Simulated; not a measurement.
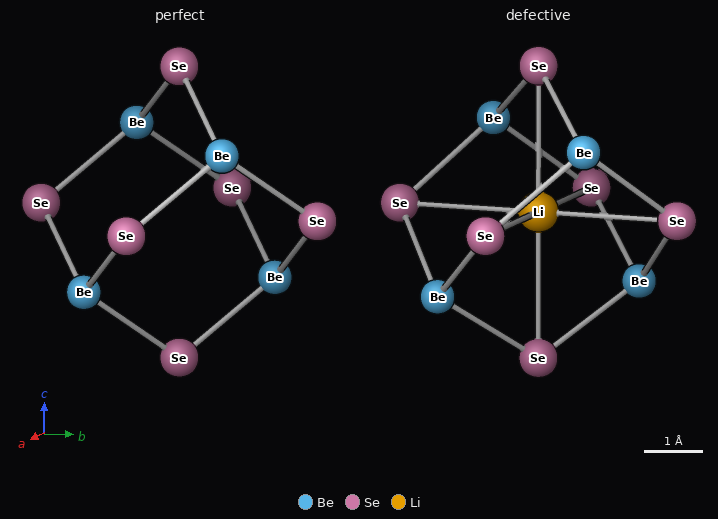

Left: perfect BeSe. Right: the same region with one point defect, after relaxing the atoms in a supercell of 64 sites. The picture is a ball-and-stick view of the atoms within 3.8 Å of one point, seen slightly off an axis.

Level of theory: DFT, PBEsol, PAW, plane waves. (plane-wave cutoff 420 eV; k-point mesh 1 × 1 × 1; mesh shifted by (0.25, 0.25, 0.25); no spin polarisation) Fermi-Dirac smearing of 0.01 eV. A uniform background neutralises the charged cell. The axes drawn are those of the host's conventional cell.

> Which defect is it?

An extra lithium atom is put between the host's atoms (an interstitial).

The charge state of the cell is +1.

> How does the lattice respond?

The Li atom starts with 4 Be at 2.22 Å, 6 Se at 2.56 to 2.57 Å around its place and ends with 4 Be at 2.34 to 2.35 Å, 6 Se at 2.57 Å. Of the host's atoms, a beryllium atom moves furthest from its site, by 0.13 Å.

Limits of the set-up: the cell is charged, on a uniform background, and energies carry no finite-size correction.

Run time: a run of the PBEsol relaxation behind this (65 atoms in its input) took 4.4 s (wall time) on one NVIDIA GB200 GPU, with 8 threads of Arm Neoverse V2. The machine was shared with other jobs. The program was a development build.
